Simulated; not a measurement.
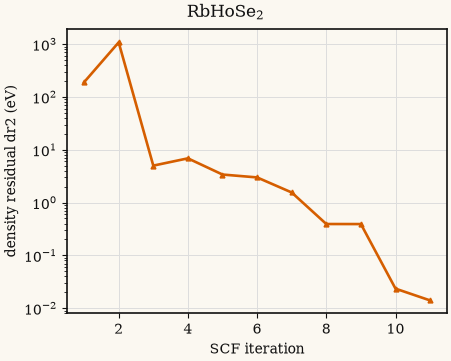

The plot shows the SCF iterations of a calculation: density residual dr2.

RbHoSe$_{2}$ (4 atoms in the cell), run with an electronic-structure code.

```
crystal:
  lattice:
    - [2.094379686869, 1.209190675999, 7.876998522487]
    - [-2.094379686869, 1.209190675999, 7.876998522487]
    - [3.579259594671e-19, -2.418381351998, 7.876998522487]
  atoms:
    - { symbol: Rb, position: [0.5, 0.5, 0.5] }
    - { symbol: Ho, position: [1.503189081682e-19, 1.503189081682e-19, 1.503189081682e-19], spin: 4.0, spin_axis: [0, 0, 1] }
    - { symbol: Se, position: [0.2676919476915, 0.2676919476915, 0.2676919476915] }
    - { symbol: Se, position: [0.7323080523085, 0.7323080523085, 0.7323080523085] }
basis:
  ecutwfc: 420
  ecutrho_ratio: 4
kpoints:
  mp_grid: { grid: [8, 8, 8] }
hamiltonian:
  xc: pbe
  hubbard: { sites: [{ species: Ho, l: f, u_eff: 4.0 }] }
  pseudopotentials: { kind: paw_fr }
scf:
  occupations: { method: gaussian, width: 0.05 }
output:
  forces: true
  stress: true
magnetization:
  noncollinear: true
  spin_orbit: true
```

Command:
```bash
dft run input.yaml --threads 4 --pin off --max-ram 9216MiB --backend cpu --events-out ev --progress --plain --runs-dir out
```

Question: Did the calculation converge?

Answer: It did not finish: the time limit cut it off after 11 iterations. The residual first shoots up to about 1.1 × 10³ at step 2. It is still falling at the last step (down to 0.014). The program keeps the magnetisation out of the quasi-Newton mixer until iteration 7 and then restarts the mixer with it.

Question: Read the residual at the first and at the last step drawn.

Answer: It starts near 200 and ends near 0.01 eV.

Timing: the run behind this (4 atoms in its input) was stopped at its time limit after 86 s of wall time on 4 threads of Arm Neoverse V1, with a peak memory of 2.1 GiB. The host was shared with other jobs. The program was a development build.
